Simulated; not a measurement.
**NiGe3: a changed input and its effect**

System: NiGe3 (4 atoms in the cell).
Method of run A: DFT PBEsol, scalar-relativistic, plane waves, PAW, spin-polarised.

The structure was built on a prototype by a generator; it need not be a known phase. Text and figures count atoms from 1; the logs count them from 0 in places.

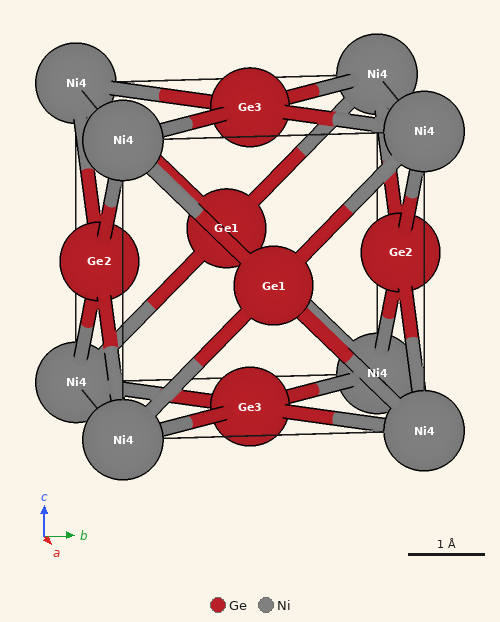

Fig. 1: The structure as given in the input (ball-and-stick view of the cell of the calculation, seen at an oblique angle; atoms are numbered from 1 in the order of the input). An atom can appear more than once, as a periodic image.

**Input file, run A**
```yaml
crystal:
  lattice:
    - [4.0412256862, 0.0, 0.0]
    - [0.0, 4.0412256862, 0.0]
    - [0.0, 0.0, 4.0412256862]
  atoms:
    - { symbol: Ge, position: [0.0, 0.5, 0.5] }
    - { symbol: Ge, position: [0.5, 0.0, 0.5] }
    - { symbol: Ge, position: [0.5, 0.5, 0.0] }
    - { symbol: Ni, position: [0.0, 0.0, 0.0], spin: 2.5 }
basis:
  ecutwfc: 420
kpoints:
  mp_grid: { grid: [10, 10, 10] }
hamiltonian:
  xc: pbesol
scf:
  occupations: { method: gaussian, width: 0.1 }
  lower_state_search: "off"
output:
  forces: true
  stress: true
  eigenvalues: true
  populations: true
magnetization:
  spin_polarized: true
```

Command:
```bash
dft run input.yaml --threads 1 --pin off --max-ram 2560MiB --backend cpu --events-out ev --progress --plain --runs-dir out
```

Hardware: 1 thread of Intel Xeon @ 2.50GHz (Skylake/Cascade Lake), 189 GiB of memory available, shared host.

**Output, shortened to warnings, some set-up lines, iterations and results (run A)**
```
WARN: the starting moments were not kept: the SCF closed with an absolute magnetisation of 6.6e-6 μB, where they sum to 2.5 μB in size (1 site). That is at most 0.1 of that sum. Measured as dr2_m measures the in/out step, that magnetisation stands 3.3e-11 eV from none, at or under the dr2_threshold of 1.0e-7 eV: it is no larger than a step whose dr2_m would equal this threshold. The system may …
Basis set: ecut = 420 eV, 1309 PW (Γ), exchange–correlation on 60×60×60 points (8 copies of the dense FFT grid, shifted against one another)
Symmetry: 48 space group operations
k-points: 56 of 1000
Initial density: superposition of atomic densities (chi_scale 0.1, normalization cell)
[...]
SCF iter   1: F=—  HF=-18565.126214 eV  |F-HF|=—  |Δ(HF+E_count)|=         —  Δρ=1.94e-1 (↑4.72e-2 ↓1.94e-1)  dr2=1.37e1  dr2_m=8.60e0  M=0.268 μB ∫|m|=0.367 μB  β_m=0.30  …
SCF iter   2: F=—  HF=-18564.496641 eV  |F-HF|=—  |Δ(HF+E_count)|=   6.30e-1  Δρ=8.88e-2 (↑8.88e-2 ↓2.52e-2)  dr2=1.67e0  dr2_m=1.78e0  M=0.695 μB ∫|m|=0.898 μB  β_m=0.30  …
SCF iter   3: F=—  HF=-18564.429358 eV  |F-HF|=—  |Δ(HF+E_count)|=   6.73e-2  Δρ=8.38e-2 (↑4.07e-2 ↓8.38e-2)  dr2=1.97e0  dr2_m=2.31e0  M=0.360 μB ∫|m|=0.484 μB  β_m=0.30  …
SCF iter   4: F=—  HF=-18566.181307 eV  |F-HF|=—  |Δ(HF+E_count)|=    1.75e0  Δρ=1.59e-1 (↑1.10e-1 ↓1.59e-1)  dr2=4.33e1  dr2_m=3.85e-1  M=1.578 μB ∫|m|=1.708 μB  β_m=1.00  …
SCF iter   5: F=—  HF=-18564.221367 eV  |F-HF|=—  |Δ(HF+E_count)|=    1.96e0  Δρ=8.84e-2 (↑4.71e-2 ↓8.84e-2)  dr2=1.17e0  dr2_m=2.77e0  M=0.388 μB ∫|m|=0.524 μB  β_m=0.30  …
[... 10 lines ...]
SCF iter  16: F=—  HF=-18564.470434 eV  |F-HF|=—  |Δ(HF+E_count)|=   2.54e-6  Δρ=1.07e-4 (↑8.48e-5 ↓1.07e-4)  dr2=2.06e-5  dr2_m=3.12e-7  M=0.001 μB ∫|m|=0.001 μB  β_m=0.77  …
SCF iter  17: F=—  HF=-18564.470434 eV  |F-HF|=—  |Δ(HF+E_count)|=   7.71e-7  Δρ=2.56e-5 (↑2.56e-5 ↓8.05e-6)  dr2=5.44e-7  dr2_m=6.21e-8  M=0.000 μB ∫|m|=0.000 μB  β_m=0.89  …
SCF iter  18: F=-18564.470434 eV  HF=-18564.470434 eV  |F-HF|=2.11e-9  |Δ(HF+E_count)|=   3.30e-9  Δρ=1.56e-6 (↑1.56e-6 ↓1.45e-6)  dr2=3.96e-9  dr2_m=3.18e-10  M=0.000 μB …
SCF iter  19: F=-18564.470434 eV  HF=-18564.470434 eV  |F-HF|=6.48e-10  |Δ(HF+E_count)|=  6.00e-10  Δρ=7.24e-7 (↑7.24e-7 ↓3.12e-7)  dr2=7.71e-10  dr2_m=2.99e-11  M=0.000 μB …
SCF 1 converged in 19 iterations: F = -18564.470434 eV  dr2 = 7.71e-10
SCF converged after 19 iterations
Magnetization: 0.0000 μB (30.0000 up, 30.0000 down)
Absolute magnetization: 0.0000 μB (∫|ρ↑−ρ↓|, with the PAW one-centre terms)
Spin contamination: 0.0000 ħ² per cell (⟨S²⟩ above its minimum at these occupations)
Per-site moments (μB) at R_I (Å): [(5.474045122278523e-7, 1.1787509608946274), (5.47404512762998e-7, 1.1787509608946274), (5.474045128254402e-7, 1.1787509608946274), (-2.8250217490398657e-6, 1.1787509608946274)]
Free energy (F): -18564.470434 eV
Harris-Foulkes:  -18564.470434 eV  (|F-HF|=6.48e-10)
Internal energy: -18564.455482 eV  (E = F + TS)
E sigma→0 (E₀):  -18564.462958 eV
Entropy (-TS):   -0.014952 eV (-3.738 meV/atom)
Fermi energy:    12.496947 eV
--- Per-component energies (eV) ---
  E_band       = -657.477212
  E_kinetic    = 616.184814
  E_local      = -10275.832446  (includes V_loc(G=0)·N_el)
  E_nonlocal   = 1898.101222
  E_hartree    = 4433.917162
  E_xc         = -308.537804
  E_vxc        = -302.008099  (∫ρ·V_xc dr)
  E_paw        = -7531.509567  (= ΣΔE_a)
  E_vpaw       = -1461.756143  (= ΣTr[D̂ρ^β])
  E_aug_tail   = 0.000955  (compensation charges beyond the density's cutoff)
  E_ewald      = -7399.730914
  E_core_change = 2.951098  (= ΣΔE_core)
  E_smearing   = -0.014952  (= −TS)
  E_closure    = -0.000000  (closes the sum)
  Σ components = -18564.470434   (vs F -18564.470434, Δ=0.00e0)
--- Forces (eV/Å), atoms counted from 1 ---
  atom   1  Ge     0.00000000    -0.00000000     0.00000000
  atom   2  Ge     0.00000000    -0.00000000     0.00000000
  atom   3  Ge     0.00000000     0.00000000     0.00000000
  atom   4  Ni    -0.00000000     0.00000000     0.00000000
  max |Σ_I F_I| component: 1.13e-28 eV/Å
--- Stress (GPa, compression-positive) ---
       -4.921346       0.000000       0.000000
        0.000000      -4.921346       0.000000
        0.000000       0.000000      -4.921346
  P = ⅓ Tr σ = -4.9213 GPa (-49.213 kbar)
--- Löwdin populations: 4 sites ---
  site symbol       q [e]    m [muB]
     0     Ge     14.0869     0.0000
     1     Ge     14.0869     0.0000
     2     Ge     14.0869     0.0000
     3     Ni     17.4962    -0.0000
  spilling = 0.004052 (of n_electrons = 60.000000)
```

For run B the input was changed thus:
```diff
-    - [4.0412256862, 0.0, 0.0]
-    - [0.0, 4.0412256862, 0.0]
-    - [0.0, 0.0, 4.0412256862]
+    - [3.9634904518, 0.0, 0.0]
+    - [0.0, 3.9634904518, 0.0]
+    - [0.0, 0.0, 3.9634904518]
```

How does run B compare with run A?

With the same functional and potentials, run B lies 15.2 meV per atom lower. The pressure goes from −4.92 to 0.00 GPa. The volume per atom goes from 16.50 to 15.57 Å³. The cell is scaled evenly with the atoms at fixed fractional positions, so −ΔP/Δ ln V estimates the bulk modulus midway between the two volumes: about 84 GPa. The number of SCF iterations is the same. The plane waves at Γ go from 1309 to 1213.

**Output, shortened to warnings, some set-up lines, iterations and results (run B)**
```
WARN: the starting moments were not kept: the SCF closed with an absolute magnetisation of 1.3e-6 μB, where they sum to 2.5 μB in size (1 site). That is at most 0.1 of that sum. Measured as dr2_m measures the in/out step, that magnetisation stands 3.9e-13 eV from none, at or under the dr2_threshold of 1.0e-7 eV: it is no larger than a step whose dr2_m would equal this threshold. The system may …
Basis set: ecut = 420 eV, 1213 PW (Γ), exchange–correlation on 54×54×54 points (8 copies of the dense FFT grid, shifted against one another)
Symmetry: 48 space group operations
k-points: 56 of 1000
Initial density: superposition of atomic densities (chi_scale 0.1, normalization cell)
[...]
SCF iter   1: F=—  HF=-18565.051048 eV  |F-HF|=—  |Δ(HF+E_count)|=         —  Δρ=1.96e-1 (↑5.14e-2 ↓1.96e-1)  dr2=1.26e1  dr2_m=8.53e0  M=0.240 μB ∫|m|=0.392 μB  β_m=0.30  …
SCF iter   2: F=—  HF=-18564.488333 eV  |F-HF|=—  |Δ(HF+E_count)|=   5.63e-1  Δρ=9.07e-2 (↑9.07e-2 ↓3.47e-2)  dr2=1.17e0  dr2_m=2.10e0  M=0.629 μB ∫|m|=0.813 μB  β_m=0.30  …
SCF iter   3: F=—  HF=-18564.459176 eV  |F-HF|=—  |Δ(HF+E_count)|=   2.92e-2  Δρ=8.34e-2 (↑4.41e-2 ↓8.34e-2)  dr2=1.66e0  dr2_m=2.28e0  M=0.332 μB ∫|m|=0.473 μB  β_m=0.30  …
SCF iter   4: F=—  HF=-18565.341068 eV  |F-HF|=—  |Δ(HF+E_count)|=   8.82e-1  Δρ=9.95e-2 (↑9.95e-2 ↓9.39e-2)  dr2=2.04e1  dr2_m=1.60e-2  M=0.992 μB ∫|m|=1.177 μB  β_m=1.00  …
SCF iter   5: F=—  HF=-18564.401100 eV  |F-HF|=—  |Δ(HF+E_count)|=   9.40e-1  Δρ=5.78e-2 (↑2.85e-2 ↓5.78e-2)  dr2=5.60e-1  dr2_m=1.06e0  M=0.321 μB ∫|m|=0.471 μB  β_m=0.30  …
[... 10 lines ...]
SCF iter  16: F=—  HF=-18564.531353 eV  |F-HF|=—  |Δ(HF+E_count)|=   1.75e-6  Δρ=1.90e-5 (↑1.90e-5 ↓6.70e-6)  dr2=1.37e-7  dr2_m=7.86e-8  M=0.000 μB ∫|m|=0.000 μB  β_m=0.81  …
SCF iter  17: F=-18564.531353 eV  HF=-18564.531353 eV  |F-HF|=2.55e-8  |Δ(HF+E_count)|=   9.71e-9  Δρ=4.03e-6 (↑4.03e-6 ↓3.25e-6)  dr2=2.99e-8  dr2_m=1.68e-10  M=0.000 μB …
SCF iter  18: F=-18564.531353 eV  HF=-18564.531353 eV  |F-HF|=1.96e-10  |Δ(HF+E_count)|=   3.58e-9  Δρ=7.32e-7 (↑7.32e-7 ↓5.83e-7)  dr2=4.25e-10  dr2_m=1.97e-10  M=0.000 μB …
SCF iter  19: F=-18564.531353 eV  HF=-18564.531353 eV  |F-HF|=1.27e-10  |Δ(HF+E_count)|=  4.00e-11  Δρ=2.62e-7 (↑2.46e-7 ↓2.62e-7)  dr2=1.55e-10  dr2_m=6.88e-13  M=-0.000 μB …
SCF 1 converged in 19 iterations: F = -18564.531353 eV  dr2 = 1.55e-10
SCF converged after 19 iterations
Magnetization: -0.0000 μB (30.0000 up, 30.0000 down)
Absolute magnetization: 0.0000 μB (∫|ρ↑−ρ↓|, with the PAW one-centre terms)
Spin contamination: 0.0000 ħ² per cell (⟨S²⟩ above its minimum at these occupations)
Per-site moments (μB) at R_I (Å): [(-6.9265149357186e-8, 1.1560770274498142), (-6.926514916867075e-8, 1.1560770274498142), (-6.926514969891252e-8, 1.1560770274498142), (-2.032060810716644e-8, 1.1560770274498142)]
Free energy (F): -18564.531353 eV
Harris-Foulkes:  -18564.531353 eV  (|F-HF|=1.27e-10)
Internal energy: -18564.520070 eV  (E = F + TS)
E sigma→0 (E₀):  -18564.525711 eV
Entropy (-TS):   -0.011283 eV (-2.821 meV/atom)
Fermi energy:    13.529307 eV
--- Per-component energies (eV) ---
  E_band       = -602.993869
  E_kinetic    = 619.862352
  E_local      = -10043.320239  (includes V_loc(G=0)·N_el)
  E_nonlocal   = 1898.980523
  E_hartree    = 4344.397924
  E_xc         = -310.426610
  E_vxc        = -304.528986  (∫ρ·V_xc dr)
  E_paw        = -7532.106201  (= ΣΔE_a)
  E_vpaw       = -1462.785785  (= ΣTr[D̂ρ^β])
  E_aug_tail   = 0.001606  (compensation charges beyond the density's cutoff)
  E_ewald      = -7544.860523
  E_core_change = 2.951098  (= ΣΔE_core)
  E_smearing   = -0.011283  (= −TS)
  E_closure    = -0.000000  (closes the sum)
  Σ components = -18564.531353   (vs F -18564.531353, Δ=0.00e0)
--- Forces (eV/Å), atoms counted from 1 ---
  atom   1  Ge     0.00000000     0.00000000     0.00000000
  atom   2  Ge    -0.00000000    -0.00000000     0.00000000
  atom   3  Ge    -0.00000000    -0.00000000     0.00000000
  atom   4  Ni    -0.00000000     0.00000000    -0.00000000
  max |Σ_I F_I| component: 1.95e-29 eV/Å
--- Stress (GPa, compression-positive) ---
       -0.000543       0.000000       0.000000
       -0.000000      -0.000543       0.000000
        0.000000       0.000000      -0.000543
  P = ⅓ Tr σ = -0.0005 GPa (-0.005 kbar)
--- Löwdin populations: 4 sites ---
  site symbol       q [e]    m [muB]
     0     Ge     14.0815    -0.0000
     1     Ge     14.0815    -0.0000
     2     Ge     14.0815    -0.0000
     3     Ni     17.5004     0.0000
  spilling = 0.004252 (of n_electrons = 60.000000)
```

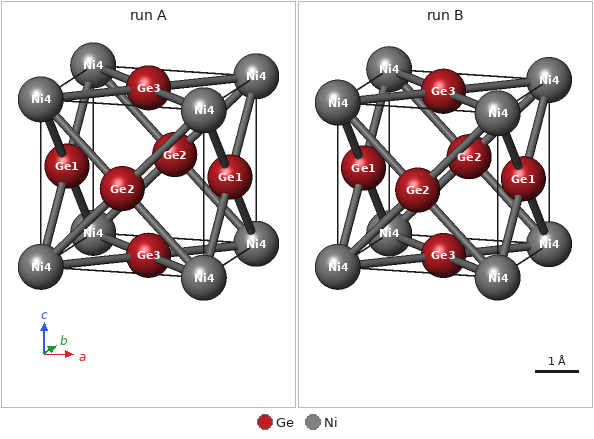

Fig. 2: The two input geometries at one scale (ball-and-stick view of the cell of the calculation, seen slightly off an axis). The atoms keep their places relative to the cell (all moves are under 0.005 Å). The volume changes by −5.7 %, with a = b = c 4.041 → 3.963 Å (−1.9 %). Among the contacts that change: Ge1–Ni4 2.858 → 2.803 Å.

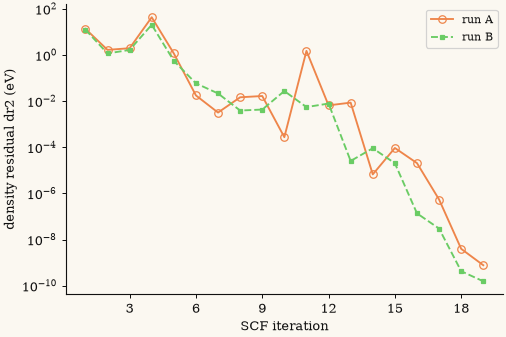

Fig. 3: Convergence of the two runs: density residual dr2 against the SCF iteration. Run A takes 19 iterations in all, and run B takes 19.

**The two runs side by side**

| quantity | run A | run B |
| --- | --- | --- |
| outcome | converged | converged |
| free energy per atom (eV) | −4641.1176 | −4641.1328 |
| energy per atom, smearing taken to zero (eV) | −4641.1157 | −4641.1314 |
| gap on the mesh (eV) | 0.00 | 0.00 |
| net moment of the cell (μB) | 0.00 | 0.00 |
| absolute moment of the cell (μB) | 0.00 | 0.00 |
| pressure (GPa) | −4.92 | 0.00 |
| volume per atom (Å³) | 16.50 | 15.57 |
| largest force (eV/Å) | 0.000 | 0.000 |
| SCF iterations | 19 | 19 |
| irreducible k-points | 56 | 56 |
| plane waves at Γ | 1309 | 1213 |
| wall time (shared host) | 63 s | 50 s |

For both runs: Warnings: starting moments were lost or changed.
